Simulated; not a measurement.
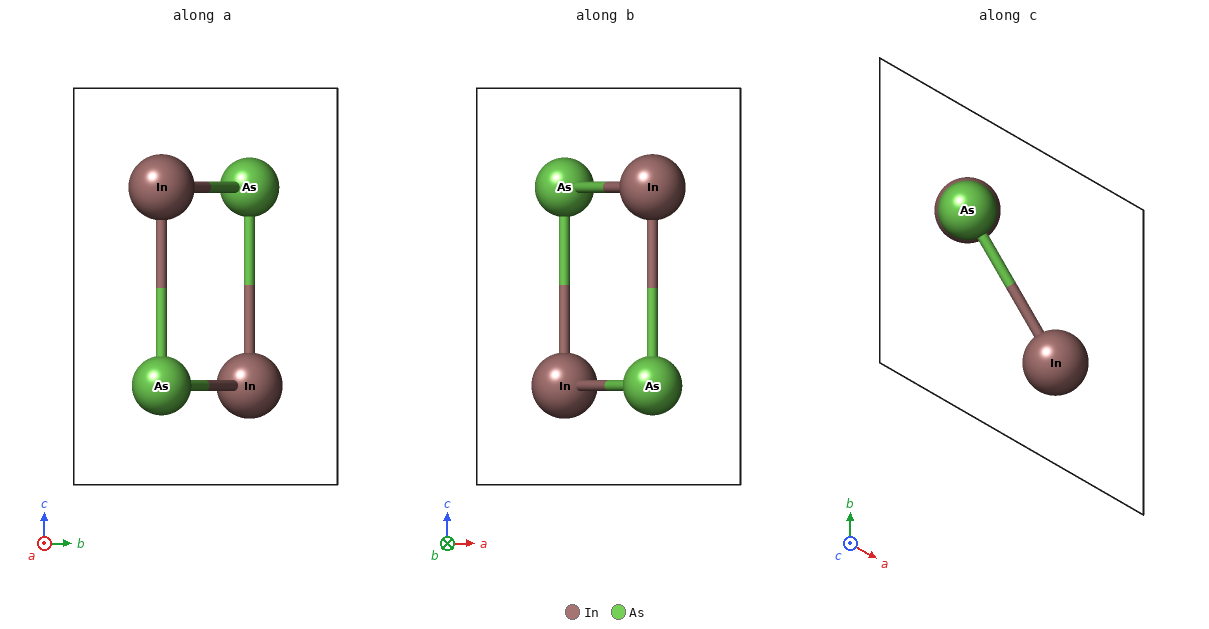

An orthographic ball-and-stick view of the structure, along the a axis, along the b axis and along the c axis. The parallelepiped is the conventional unit cell.

Lattice parameters: a = 4.608 Å, b = 4.608 Å, c = 5.996 Å, α = 90.00°, β = 90.00°, γ = 120.00°.

### Give the atomic positions as a table of Wyckoff sites.

Space group P6_3/mmc (No. 194).
```csv
atom,site,x,y,z
In,2c,0.3333,0.6667,0.2500
As,2d,0.6667,0.3333,0.2500
```

Provenance: a structure type filled with these elements by a generator (whether the compound takes this form wasn't checked). Earlier steps of the study may have refined or changed the cell and positions. The program was used for an electronic-structure calculation on it.

Time and hardware: the r2SCAN single point behind this (4 atoms in its input) took 19 s of wall time on 2 threads (processor not recorded). The program was a development build.
